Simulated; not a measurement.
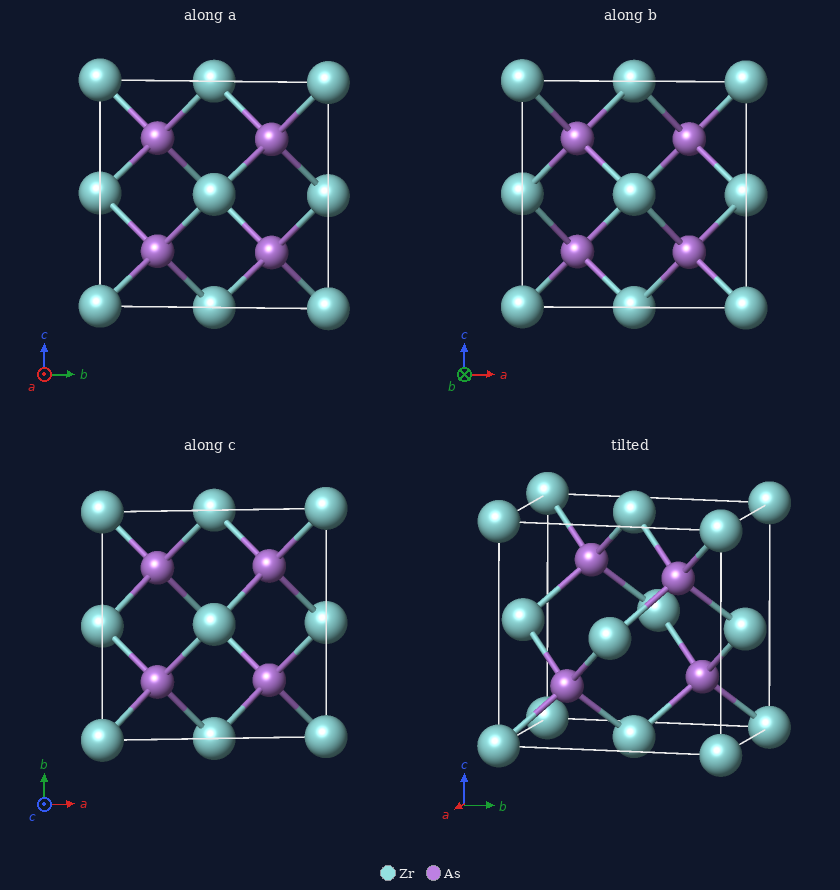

A ball-and-stick rendering, viewed along the a axis, along the b axis, along the c axis and slightly off an axis. The drawn cell (a repeat of the simulation cell) is outlined; an atom on or near a face, edge or corner is repeated at each equivalent position.

Lattice parameters: a = 5.969 Å, b = 6.091 Å, c = 6.035 Å, α = 90.65°, β = 90.31°, γ = 89.06°. Put a along x and b in the xy plane.

Reconstruct the structure as a POSCAR file, with free fractional coordinates to two decimals.

```
Zr As
1.0
     5.969    0.000    0.000
     0.100    6.091    0.000
    -0.032   -0.068    6.035
Zr As
4 4
Direct
  0.00 0.00 0.00
  0.50 0.00 0.50
  0.50 0.50 0.00
  0.00 0.50 0.50
  0.75 0.25 0.25
  0.25 0.25 0.75
  0.25 0.75 0.25
  0.75 0.75 0.75
```

Starting structure: a structure type filled with these elements by a generator (whether the compound takes this form wasn't checked). The cell was then strained or its atoms displaced on purpose. An electronic-structure calculation with the program was run on it.

The PBE single point behind this (2 atoms in its input) took 17 s of wall time on 2 threads of Arm Neoverse V2, with a peak memory of 0.75 GiB. Launch command: `dft run input.yaml --threads 2 --pin off --max-ram 2662MiB --backend cpu --events-out ev --progress --plain --runs-dir out`. The host was shared, and the program was a development build.
